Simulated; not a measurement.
System: Ru.

The calculation's input:

```
crystal:
  lattice:
    - [-1.4800780578, 1.4800780578, 1.4800780578]
    - [1.4800780578, -1.4800780578, 1.4800780578]
    - [1.4800780578, 1.4800780578, -1.4800780578]
  atoms:
    - { symbol: Ru, position: [0.0, 0.0, 0.0] }
hamiltonian:
  xc: lda
  pseudopotentials:
    kind: paw
    paw:
      Ru: "pseudopotentials/Ru.paw"
basis:
  ecutwfc: 420
  fft_grid_basis: typed
kpoints:
  mp_grid: { grid: [17, 17, 17], shift: [0, 0, 0] }
magnetization:
  spin_polarized: false
scf:
  occupations: { method: fermi_dirac, width: 0.1 }
  lower_state_search: "off"
output:
  stress: true
  write_density: true
  write_potential: true
  elf: true
  volumetric_format: npy
```

Below, planes, directions and counts refer to the conventional cell (a = 2.96 Å, b = 2.96 Å, c = 2.96 Å, α = 90.00°, β = 90.00°, γ = 90.00°).

Space group Im-3m; set up as Ru, bcc; a generated structure, not necessarily the stable one; changed on purpose from its base cell (volume × 0.96); computed pressure about 15 GPa in this cell; computed without spin polarisation.

Level of theory: DFT, LDA (PW92), plane waves (420 eV) with PAW, scalar-relativistic.

What will maps of the valence pseudo-density and electron localisation function show?

Ru–Ru (2.56 Å): ρ at the midpoint is about 0.48 e/Å³; the ELF is about 0.30 at the midpoint (no localised pair shows between them).

Does the calculation give a band gap?

It has no gap at the Fermi level at this level of theory.

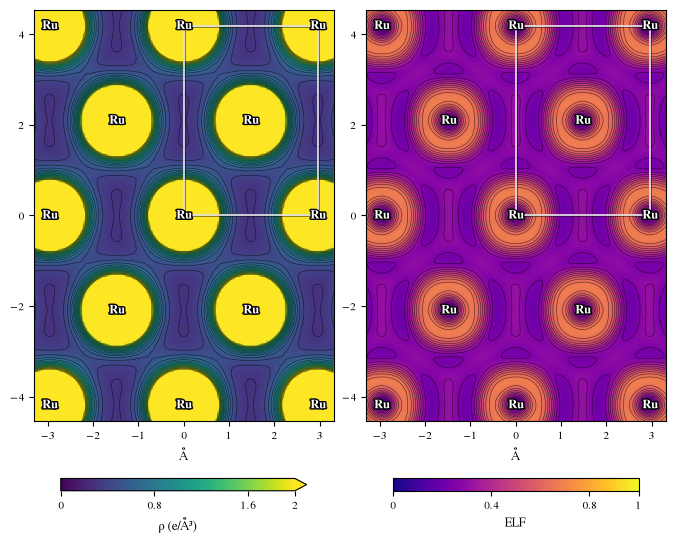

Computed valence pseudo-density and electron localisation function on the (011̄) plane of the conventional cell, in this order. 

The density is the valence pseudo-density of a PAW calculation; it isn't the true density close to the nuclei.

Cost: the run behind this took 1.3 s (wall time) on 2 threads of Arm Neoverse V1. The host was shared with other jobs. The program was a development build.
